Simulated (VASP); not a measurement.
Consider BaZrO3 (slab).

```cif
data_structure
_symmetry_space_group_name_H-M 'P 1'
_symmetry_Int_Tables_number 1
_cell_length_a 4.2124
_cell_length_b 4.2124
_cell_length_c 20.3187
_cell_angle_alpha 90.000
_cell_angle_beta 90.000
_cell_angle_gamma 90.000
_cell_volume 360.55
loop_
_atom_site_label
_atom_site_type_symbol
_atom_site_fract_x
_atom_site_fract_y
_atom_site_fract_z
_atom_site_occupancy
Ba1 Ba 0.00000 0.00000 0.35271 1
Ba2 Ba 0.00000 0.00000 0.55841 1
O1 O 0.50000 0.50000 0.34534 1
O2 O 0.00000 0.50000 0.44702 1
O3 O 0.50000 0.00000 0.44702 1
O4 O 0.50000 0.50000 0.55282 1
O5 O 0.00000 0.50000 0.65244 1
O6 O 0.50000 0.00000 0.65244 1
Zr1 Zr 0.50000 0.50000 0.44515 1
Zr2 Zr 0.50000 0.50000 0.65032 1
```

All numbers below come from Kohn-Sham DFT of a periodic cell, r2SCAN, VASP PAW PBE potentials, recommended in VASP.

What can the converged valence pseudo-density tell about the bonding?

Zr–O (1.98 Å): ρ is about 0.89 e/Å³ halfway.
Zr–O (2.03 Å): ρ is about 0.81 e/Å³ halfway.
Zr–O (2.19 Å): ρ at the midpoint is about 0.52 e/Å³.
Ba–O (2.98 Å): ρ at the midpoint is about 0.14 e/Å³.

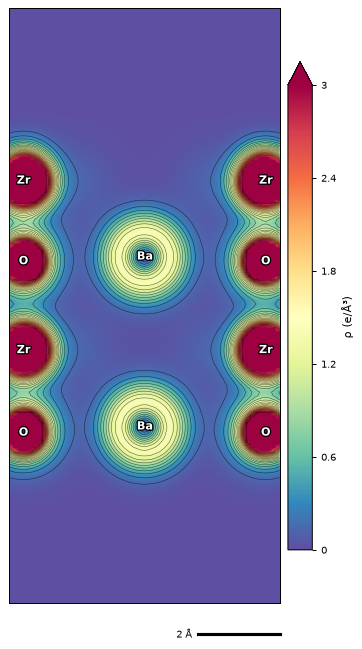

Computed valence pseudo-density on the (110) plane of the calculation cell, a cut from vacuum to vacuum. 

Core electrons are frozen (PAW), and the valence fields are smoothed inside the atomic spheres.

Time and hardware: the VASP run behind this took 4.5 min of wall time on 4 MPI ranks of AMD EPYC 9R45 (Zen 5). Command: `mpirun -np 4 vasp_std > vasp.out`. The host was shared with other jobs.
